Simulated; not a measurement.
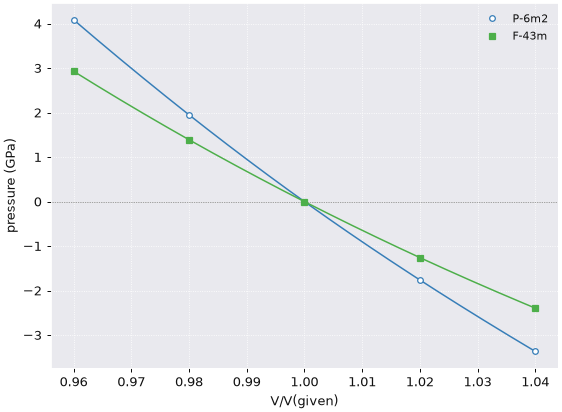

The figure shows the pressure against V/V(given), with one curve for each structure, for ThAs.

Method: plane-wave density functional theory, PAW datasets, Gaussian smearing 0.05 eV: equation of state, the given cell scaled in volume with shape and atoms relaxed at each volume (as far as symmetry leaves them free); third-order Birch-Murnaghan fit. Level: PBEsol, no spin polarisation.

| setting | value |
| --- | --- |
| PAW set | soft_2 |
| wave cutoff | 420 eV |
| symmetry use | detected |

Settings that differ: P-6m2: k mesh 10×10×8; F-43m: k mesh 8×8×8; V(given) differs: P-6m2 26.48 Å³/atom, F-43m 35.15 Å³/atom.

Q: Order the curves by fitted bulk modulus, smallest first.

A: F-43m 66.1, P-6m2 92.6 GPa.

Q: For P-6m2: what does the pressure do across the range?

A: It falls from 4.087 GPa at V/V(given) 0.96 to −3.367 GPa at 1.04, and changes sign near 1.00.

Timing: 10 of the runs behind this (inputs of 2 atoms) took 1.2 to 9.6 s of wall time each (median 7.3 s), on 4 threads of Arm Neoverse V1. The hosts were shared with other jobs. The program was a development build.
